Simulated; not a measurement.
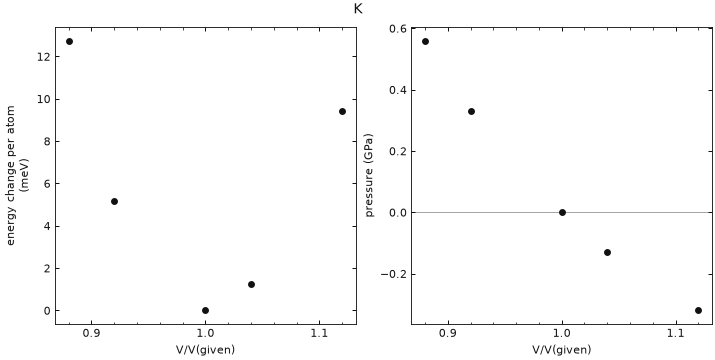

The picture above shows the energy change per atom and pressure against V/V(given) for K, space group Pm-3m (No. 221).

Cell as given: a = 4.103 Å, b = 4.103 Å, c = 4.103 Å, α = 90.00°, β = 90.00°, γ = 90.00°; 1 atom.

Computed with an electronic-structure code: plane-wave DFT, scalar-relativistic PAW made under PBE with cores redone for the functional, no dispersion; the given relaxed cell is scaled uniformly, energy at zero smearing counts from the unscaled cell, pressure at the given Fermi-Dirac smearing is positive in compression. Level: LDA, no spin polarisation.

- wave cutoff: 420 eV
- smearing width: 0.1 eV
- k mesh: 13×13×13

V(given) is 69.06 Å³/atom.

The points at V/V(given) 0.96 and 1.08 are left out of the plot. What values does the calculation give there?

| V/V(given) | energy change per atom (meV) | pressure (GPa) |
| --- | --- | --- |
| 0.96 | 1.13 | 0.15 |
| 1.08 | 4.51 | −0.23 |

Timing: 7 timed runs behind this needed 1.1 to 1.8 s of wall time each (median 1.2 s), on 2 threads (processor not recorded). The program was a development build.
